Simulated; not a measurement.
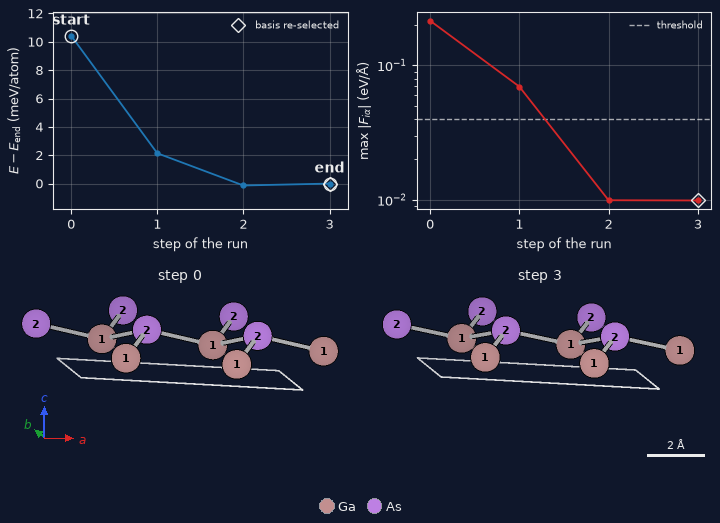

First and last geometry of a relaxation of a free-standing layer of GaAs (a generated structure, set up in P3m1) (coarse preliminary run), with the history of the run. Style: ball-and-stick. Shown: the 2 × 1 repeat of the cell, outlined in the plane, without the vacuum, slightly off an axis.

The calculation used DFT PBE, scalar-relativistic, plane waves, PAW.

Input file:
```yaml
crystal:
  lattice:
    - [4.10436681, 0.0, 0.0]
    - [-2.05218341, 3.55448593, 0.0]
    - [0.0, 0.0, 15.0]
  atoms:
    - { symbol: Ga, position: [0.33333333, 0.66666667, 0.47895197] }
    - { symbol: As, position: [0.66666667, 0.33333333, 0.52104803] }
  periodic: [true, true, false]
basis:
  ecutwfc: 420
kpoints:
  mp_grid: { grid: [6, 6, 1] }
hamiltonian:
  xc: pbe
scf:
  occupations: { method: gaussian, width: 0.1 }
  lower_state_search: "off"
output:
  forces: true
  stress: true
  eigenvalues: true
relax:
  adjacent_minimum: "off"
  f_tol: 0.04
  max_steps: 70
  cell: { stress_2d_tol: 0.16 }
```

Launched with:
```bash
dft run input.yaml --threads 1 --pin off --max-ram 2560MiB --backend cpu --events-out ev --progress --plain --runs-dir out
```

Q: What do the curves and the structures tell?

A: It converged. The energy falls by 10.4 meV per atom in 2 accepted moves (3 points after the start). The largest force component goes from 0.22 to 0.0099 eV/Å. At 1 point the geometry stayed and the basis and grid were re-selected for the new cell (energy shift of 0.1 meV per atom at most each time). The largest moves relative to the cell and the layer's centre, 0.026 Å, are those of Ga1 and As2. Ga1 goes along the normal (+c). By element the largest moves are Ga 0.026 Å, As 0.026 Å. In the plane the drawn cell goes a 8.209 → 8.083 Å (−1.5 %), b 4.104 → 4.041 Å (−1.5 %). Some distances before and after: Ga1–As2 2.452 → 2.404 Å. The program noted that it reset the height of the cell. Cost: 38 s on 1 thread of Arm Neoverse N1, with other jobs on the host, peak memory 0.48 GiB.

| step | E − E(0), meV/atom | largest force component, eV/Å | note |
| --- | --- | --- | --- |
| 0 | 0.00 | 0.2154 |  |
| 1 | -8.29 | 0.0697 |  |
| 2 | -10.57 | 0.0099 |  |
| 3 | -10.44 | 0.0099 | same geometry, new basis |
